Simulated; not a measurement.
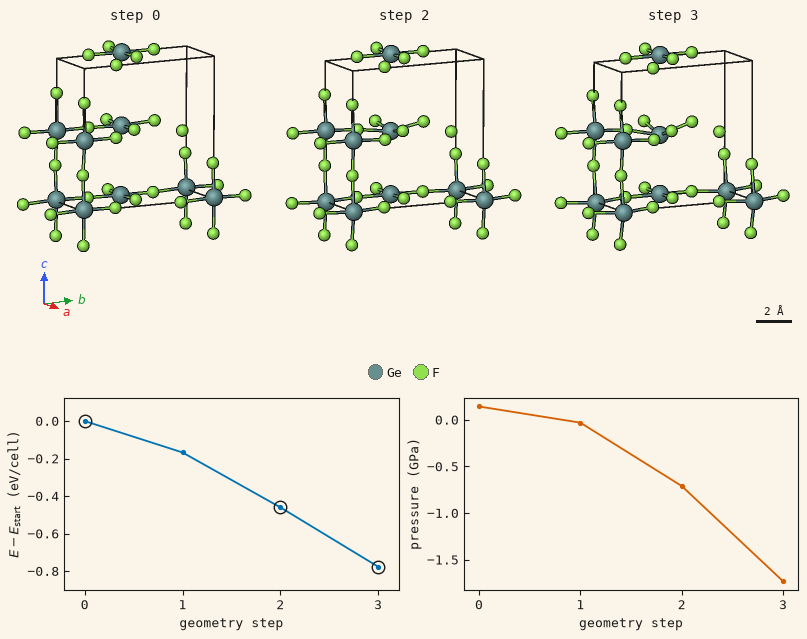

Frames of a relaxation of crystalline GeF2 (a generated structure, set up in P1) (coarse preliminary run), marked on the history of the run. Style: ball-and-stick. Shown: the cell of the calculation, slightly off an axis.

Level of theory: DFT PBE, scalar-relativistic, plane waves, PAW. (plane-wave cutoff 420 eV; k-point mesh 6 × 4 × 4; occupations gaussian; smearing width 0.2 eV; no spin polarisation; cell and atoms relaxed; force threshold 0.025 eV/Å; at most 60 steps)

What happens along the run?

Answer. The run was cut off at its time limit before it had confirmed the relaxation, so the last structure need not be the relaxed one. A Ge atom moves most relative to the cell: 0.45 Å along [−1 0 −3]. Largest moves by element: Ge 0.45 Å, F 0.20 Å. Cell: a 4.238 → 4.210 Å (−0.7 %), b 8.327 → 8.369 Å (+0.5 %), c 8.467 → 8.244 Å (−2.6 %), α 88.5° → 89.2°, β 89.0° → 88.9°. Volume −2.8 %. Some distances before and after: F–Ge 2.213 → 2.068 Å, F–Ge 2.229 → 2.369 Å, F–Ge 2.042 → 2.167 Å, F–Ge 2.076 → 2.191 Å. Bond angles that change, for instance: F–Ge–F 174.0° → 150.2°, F–Ge–F 174.7° → 152.4°, Ge–F–Ge 171.8° → 149.7°. The space group stays P1 (No. 1). Over 3 geometry steps the energy falls by 0.776 eV per cell of the calculation. Largest force component: 1.2 eV/Å at the start, 0.77 eV/Å at the end. The pressure goes from 0.14 to −1.73 GPa. The run took 4.9 min on 1 thread of Intel(R) Xeon(R) Platinum 8375C CPU @ 2.90GHz (Ice Lake) (shared host), peak memory 0.99 GiB. From step 0 to 2: a Ge atom moves most (0.27 Å), volume −1.4 %, energy −0.460 eV per cell of the calculation. From step 2 to 3: a Ge atom moves most (0.19 Å), volume −1.4 %, energy −0.316 eV per cell of the calculation.

```
step  E − E(0), meV/atom  largest force component, eV/Å  pressure, GPa  volume, Å³/atom
   0                0.00                         1.1804           0.14           24.880
   1              -13.95                         0.5246          -0.03           24.770
   2              -38.33                         0.6265          -0.71           24.531
   3              -64.69                         0.7737          -1.73           24.186
```
